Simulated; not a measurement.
System: BeI2.

Input

```
crystal:
  lattice:
    - [0.0, 3.6035510872, 3.6035510872]
    - [3.6035510872, 0.0, 3.6035510872]
    - [3.6035510872, 3.6035510872, 0.0]
  atoms:
    - { symbol: Be, position: [0.0, 0.0, 0.0] }
    - { symbol: I, position: [0.25, 0.25, 0.25] }
    - { symbol: I, position: [0.75, 0.75, 0.75] }
kpoints:
  mp_grid: { grid: [4, 4, 4] }
hamiltonian:
  xc: pbe
scf:
  occupations: { method: fermi_dirac, width: 0.02 }
  n_extra_bands: 4
output:
  forces: true
  stress: true
  eigenvalues: true
  write_density: true
  write_potential: true
  elf: true
  volumetric_format: npy
```

Launched as:

```sh
dft run input.yaml --threads 4 --pin off --max-ram 3686MiB --backend cpu --events-out ev --progress --plain --runs-dir out
```

Below, planes, directions and counts refer to the conventional cell (a = 7.21 Å, b = 7.21 Å, c = 7.21 Å, α = 90.00°, β = 90.00°, γ = 90.00°).

Space group Fm-3m; started from the fluorite prototype, which need not be the ambient phase.

Method: DFT, PBE, plane waves, PAW.

**What can the converged valence pseudo-density and electron localisation function tell about the bonding?**

Be–I (3.12 Å): the density is about 0.18 e/Å³ at the midpoint, with its minimum of 0.12 e/Å³ about 1.1 Å from Be; the ELF peaks at about 0.80 between the atoms.

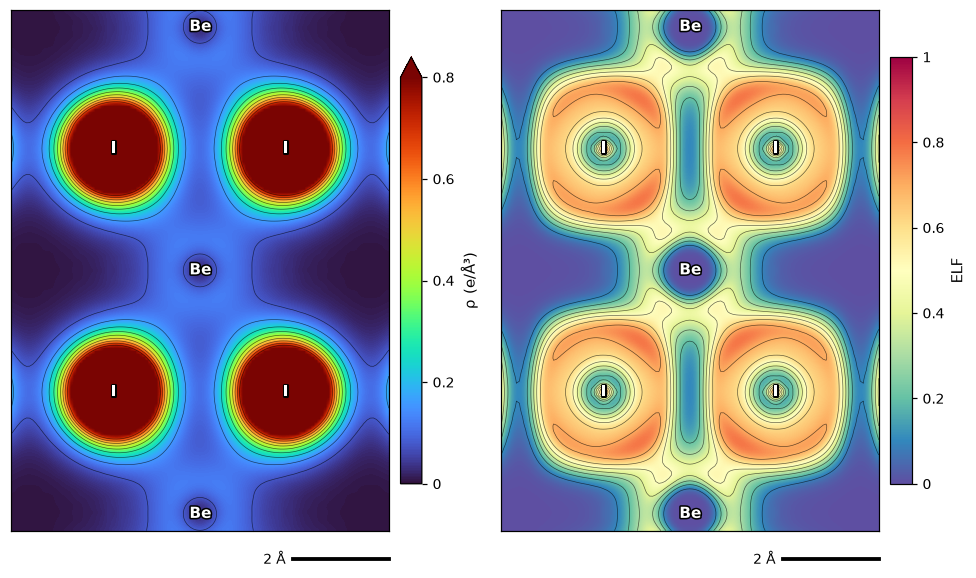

Computed valence pseudo-density and electron localisation function on the (011) plane of the conventional cell, in this order. 

Cost: the PBE single point behind this (3 atoms in its input) took 0.75 s (wall time) on 4 threads (processor not recorded). The program was a development build.
